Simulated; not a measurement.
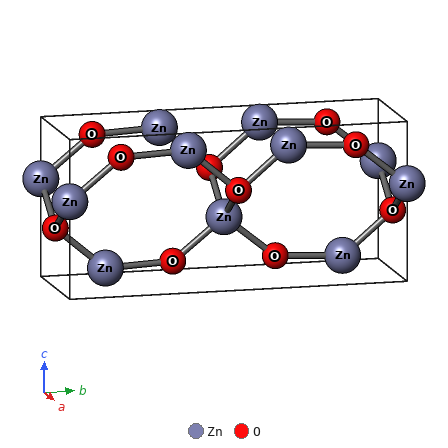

System: ZnO, space group Pmmn (No. 59) (cell built by us, not taken from a database). The picture shows the cell.

Input of the run:
```
crystal:
  lattice:
    - [3.3495503532, 0.0, 0.0]
    - [0.0, 10.1501740793, 0.0]
    - [0.0, 0.0, 4.7530353554]
  atoms:
    - { symbol: Zn, position: [0.5, 0.8515123676, 0.1074819656] }
    - { symbol: Zn, position: [0.5, 0.1484876324, 0.1074819656] }
    - { symbol: Zn, position: [0.0, 0.0, 0.6113184038] }
    - { symbol: Zn, position: [0.5, 0.5, 0.3886815962] }
    - { symbol: Zn, position: [0.0, 0.3515123676, 0.8925180344] }
    - { symbol: Zn, position: [0.0, 0.6484876324, 0.8925180344] }
    - { symbol: O, position: [0.5, 0.0, 0.3744409565] }
    - { symbol: O, position: [0.0, 0.8480423084, 0.8719678845] }
    - { symbol: O, position: [0.0, 0.1519576916, 0.8719678845] }
    - { symbol: O, position: [0.5, 0.3480423084, 0.1280321155] }
    - { symbol: O, position: [0.5, 0.6519576916, 0.1280321155] }
    - { symbol: O, position: [0.0, 0.5, 0.6255590435] }
basis:
  ecutwfc: 420
kpoints:
  mp_grid: { grid: [8, 4, 6] }
hamiltonian:
  xc: pbe
scf:
  occupations: { method: fixed }
output:
  eigenvalues: true
phonons:
  method: dfpt
  dielectric: true
  rigid_motions: translations
  qmesh: [2, 1, 2]
  temperatures: { t_max: 1000, t_step: 100 }
  qpath:
    path:
      - [[0.0, 0.0, 0.0], [0.5, 0.0, 0.0], [0.5, 0.5, 0.0], [0.0, 0.5, 0.0], [0.0, 0.0, 0.0], [0.0, 0.0, 0.5], [0.5, 0.0, 0.5], [0.5, 0.5, 0.5], [0.0, 0.5, 0.5], [0.0, 0.0, 0.5]]
      - [[0.5, 0.0, 0.0], [0.5, 0.0, 0.5]]
      - [[0.0, 0.5, 0.0], [0.0, 0.5, 0.5]]
      - [[0.5, 0.5, 0.0], [0.5, 0.5, 0.5]]
    npoints: 8
```

Command:
```bash
dft run input.yaml --threads 4 --pin off --max-ram 8192MiB --backend cpu --events-out ev --progress --plain --runs-dir out
```

Method: harmonic phonon frequencies at the irreducible points of a q mesh with atoms at rest in the given cell, q in fractions of the reciprocal cell vectors, no long-range term at q = 0, imaginary frequencies are negative, the first points where there are many; plane waves with PAW datasets. Level: PBE, no spin polarisation.

| setting | value |
| --- | --- |
| wave cutoff | 420 eV |
| k mesh | 8×4×6 |
| occupations | fixed |
| pressure | 0 GPa |
| phonon method | linear response |
| q mesh | 2×1×2 |

Predict the phonon frequencies at several wave vectors (in fractions of the reciprocal vectors of the given cell).

No frequency is imaginary, so the structure is stable to these displacements at the wave vectors computed. The highest mode among the wave vectors computed lies at 602.9 cm⁻¹, at (0 0 −0.5) (at the zone centre itself the field of polar modes is left out).

```tsv
at	frequency (cm⁻¹)
(0 0 0)	0.0
(0 0 0)	0.0
(0 0 0)	0.0
(0 0 0)	61.1
(0 0 0)	74.2
(0 0 0)	81.8
(0 0 0)	96.8
(0 0 0)	109.0
(0 0 0)	111.0
(0 0 0)	133.0
(0 0 0)	139.5
(0 0 0)	151.0
(0 0 0)	159.3
(0 0 0)	172.6
(0 0 0)	201.3
(0 0 0)	205.7
(0 0 0)	226.1
(0 0 0)	266.9
(0 0 0)	303.6
(0 0 0)	304.2
(0 0 0)	345.9
(0 0 0)	347.5
(0 0 0)	354.9
(0 0 0)	361.8
(0 0 0)	372.0
(0 0 0)	410.7
(0 0 0)	415.6
(0 0 0)	420.2
(0 0 0)	436.3
(0 0 0)	459.3
(0 0 0)	471.1
(0 0 0)	481.4
(0 0 0)	486.4
(0 0 0)	566.7
(0 0 0)	568.6
(0 0 0)	584.7
(0 0 -0.5)	40.2
(0 0 -0.5)	56.6
(0 0 -0.5)	73.5
(0 0 -0.5)	77.0
(0 0 -0.5)	80.6
(0 0 -0.5)	93.8
(0 0 -0.5)	94.2
(0 0 -0.5)	98.7
(0 0 -0.5)	105.8
(0 0 -0.5)	128.9
(0 0 -0.5)	129.6
(0 0 -0.5)	131.0
(0 0 -0.5)	136.1
(0 0 -0.5)	181.1
(0 0 -0.5)	210.9
(0 0 -0.5)	226.9
(0 0 -0.5)	237.4
(0 0 -0.5)	238.0
(0 0 -0.5)	290.8
(0 0 -0.5)	339.3
(0 0 -0.5)	341.6
(0 0 -0.5)	372.2
(0 0 -0.5)	377.2
(0 0 -0.5)	383.8
```
(the first 60 of 108 rows)

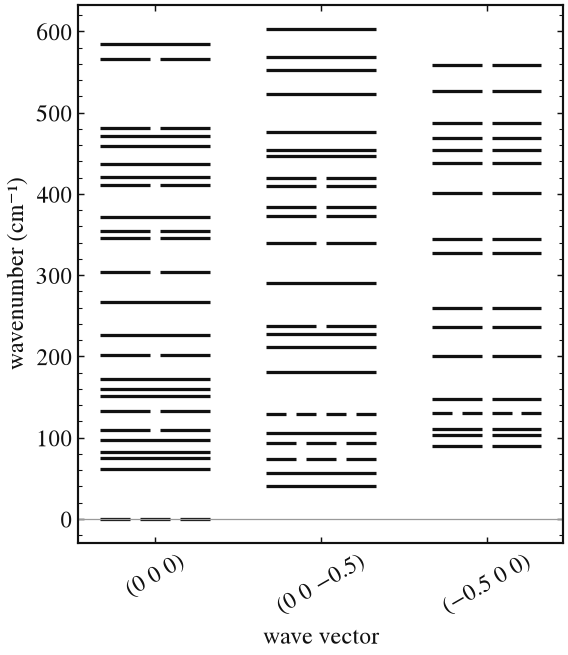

Imaginary frequencies are drawn as negative.

Keep in mind: response not fully shown to be converged on the k mesh; vibrations at or below zero.

Run time: the PBE phonon run behind this took 37 min (wall time) on 4 threads of Arm Neoverse V1, with a peak memory of 6.3 GiB. The host was shared, and the program was a development build.
